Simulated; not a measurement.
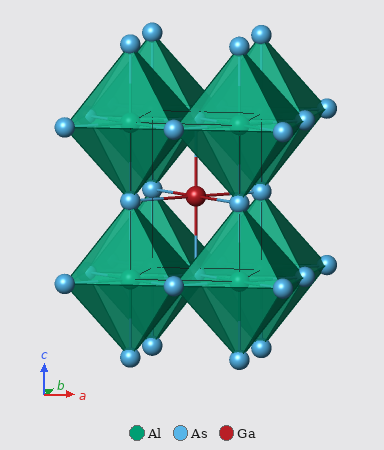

The figure gives a polyhedral picture of the atoms, viewed slightly off an axis. The parallelepiped is the conventional unit cell. Some neighbours outside the box are added.

AlGaAs2, space group P4/mmm (No. 123), a = 3.747 Å, b = 3.747 Å, c = 5.300 Å, α = 90.00°, β = 90.00°, γ = 90.00°. The initial geometry was a structure type filled with these elements by a generator (whether the compound takes this form wasn't checked). Earlier steps of the study may have refined or changed the cell and positions. The program was used for an electronic-structure calculation on it.

This one geometry was computed with an electronic-structure code (DFT, plane waves, PAW) at three levels of theory: PBE, PBE with spin-orbit coupling and r2SCAN. It was relaxed beforehand with r2SCAN.

**Which level gives the highest pressure at this volume, and what does that say about its equilibrium volume?**

Highest: PBE (2.2 GPa) and PBE with spin-orbit coupling (2.2 GPa), which points to the largest equilibrium volume. Lowest, with the smallest volume: r2SCAN (-0.2 GPa). Levels within 0.5 GPa of each other can't be told apart.

**How does the band gap change with the level of theory?**

All levels give a metal.

**Collect the results in a table.**

| level | cutoff (eV) | k-mesh of the run's cell | gap (eV) | pressure (GPa) |
| --- | --- | --- | --- | --- |
| PBE | 420 | 8×8×6 | metal | 2.2 |
| PBE with spin-orbit coupling | 420 | 8×8×6 | metal | 2.2 |
| r2SCAN | 500 | 8×8×6 | metal | -0.2 |

Gaps are taken on the k-mesh, the band path or extra points of each run.

Cost: 3 timed runs behind this (inputs of 4 atoms) took 7.2 to 36 s of wall time each, on 2 threads of Arm Neoverse V1. For example: PBE band structure, 7.2 s; r2SCAN single point, 12 s. Launch command: `dft run input.yaml --threads 2 --pin off --max-ram 2211MiB --backend cpu --events-out ev --progress --plain --runs-dir out`. The times give a sense of scale, and aren't a controlled comparison. The hosts were shared, and the program was a development build.
